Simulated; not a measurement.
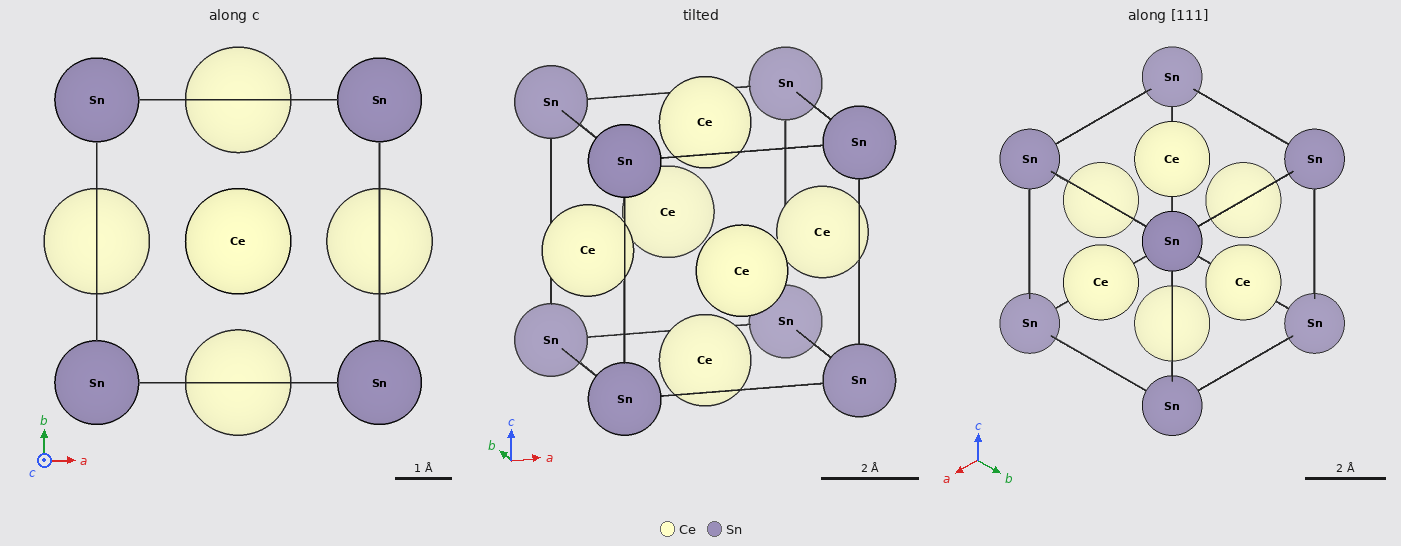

An orthographic spheres-only view of the structure, along the c axis, slightly off an axis and along [111]. Atoms at the boundary of the conventional unit cell (the box) are drawn once for each face, edge or corner they touch.

Its composition is Ce$_{3}$Sn. The lattice is primitive cubic and the space group Pm-3m (No. 221). This arrangement goes by the name Cu₃Au (L1₂) type. In the cell are 3 Ce, 1 Sn, which makes 1 formula unit. About every Ce there are eight Ce and four Sn in a cuboctahedral arrangement (about 3.6 Å to Ce, 3.6 Å to Sn). Around each Sn lie twelve Ce in a cuboctahedral arrangement at about 3.6 Å.

The model was built from a structure type known for this compound. The cell was then strained or its atoms displaced on purpose. It was run through an electronic-structure code as a DFT input.

Run time: the PBE+U single point behind this (4 atoms in its input) took 24 s on 2 threads of Intel Xeon at 2.7 GHz, with a peak memory of 0.66 GiB. The host was shared, so the time is rough. The program was a development build.
